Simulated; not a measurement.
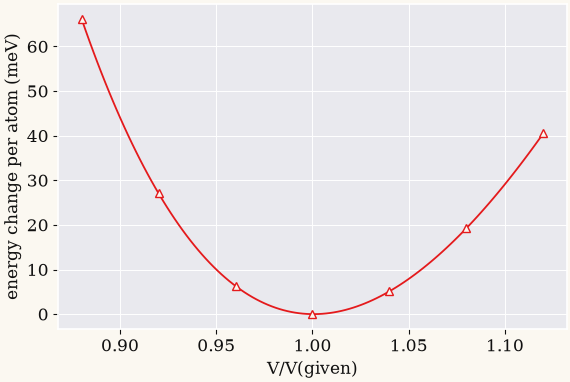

The figure shows the energy change per atom against V/V(given).

How it was computed, with an electronic-structure code: plane-wave DFT, scalar-relativistic PAW made under PBE with cores redone for the functional, no dispersion; the given relaxed cell is scaled uniformly, energy at zero smearing counts from the unscaled cell, pressure at the given Fermi-Dirac smearing is positive in compression. Level: revPBE, no spin polarisation.

Question: For which of these solids was it computed?
A. Pb, Pm-3m (No. 221), 35.4 Å³/atom
B. Re, P6_3/mmc (No. 194), 15.1 Å³/atom
C. Ba, Fd-3m (No. 227), 120.5 Å³/atom

Answer: A, Pb: energy change per atom from 0.00 meV to 66.20 meV, V0 35.46 Å³/atom, B0 32.1 GPa. The others give: Ba, energy change per atom from −3.55 meV to 0.20 meV; Re, energy change per atom from 0 meV to 303 meV, V0 15.06 Å³/atom, B0 356 GPa.

Cost: 21 timed runs behind this (revPBE equation of state) took 0.61 to 6.2 s of wall time each (median 1.9 s), on 2 threads of AMD EPYC 9R14 (Zen 4) or Arm Neoverse V2 (where recorded). Some hosts were shared, and the program was a development build.
